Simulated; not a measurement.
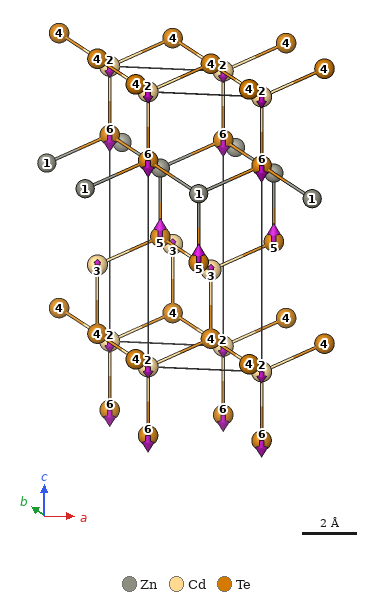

This is a relaxation of crystalline ZnCd2Te3 (a generated structure, set up in P3m1) (coarse preliminary run). The starting structure is drawn; purple arrows show the displacements (the part carried along by the change of the cell is left out), 5 times their true length.

A ball-and-stick model of the cell of the calculation, seen slightly off an axis.

Theory: DFT PBE, scalar-relativistic, plane waves, PAW. Settings: plane-wave cutoff 420 eV; k-point mesh 6 × 6 × 2; occupations gaussian; smearing width 0.1 eV; no spin polarisation; cell and atoms relaxed; force threshold 0.04 eV/Å; at most 70 steps.

Which element moves most?

Answer. Tellurium: up to 0.15 Å, against 0.09 Å for cadmium.

What happened in the run?

Answer. The largest move relative to the cell is that of Te5, 0.15 Å along +c. Largest moves by element: Te 0.15 Å, Cd 0.09 Å, Zn 0.01 Å. Cell: a = b 4.280 → 4.568 Å (+6.7 %), c 10.485 → 11.253 Å (+7.3 %). Volume +22.2 %. Among the contacts that change: Cd2–Te6 2.621 → 2.856 Å, Cd2–Te4 2.621 → 2.836 Å, Cd3–Te5 2.621 → 2.834 Å, Zn1–Te6 2.621 → 2.754 Å. Bond angles that change, for instance: Zn1–Te6–Cd2 109.5° → 106.7°, Te5–Zn1–Te6 109.5° → 106.7°, Zn1–Te6–Zn1 109.5° → 112.1°. The space group stays P3m1 (No. 156). The energy falls by 232 meV per atom in 3 accepted moves (4 points after the start). The largest force component goes from 1.4 to 0.024 eV/Å. The pressure goes from 12.89 to 0.07 GPa. The SCF was repeated once at an unchanged geometry on a basis and grid sized afresh for the cell, which shifted the energy by 1.5 meV per atom at most.

The PBE cell relaxation behind this (6 atoms in its input) needed 75 s of wall time on one thread of Arm Neoverse V2, with a peak memory of 0.49 GiB. Launch command: `dft run input.yaml --threads 1 --pin off --max-ram 2560MiB --backend cpu --events-out ev --progress --plain --runs-dir out`. The host was shared with other jobs. The program was a development build.
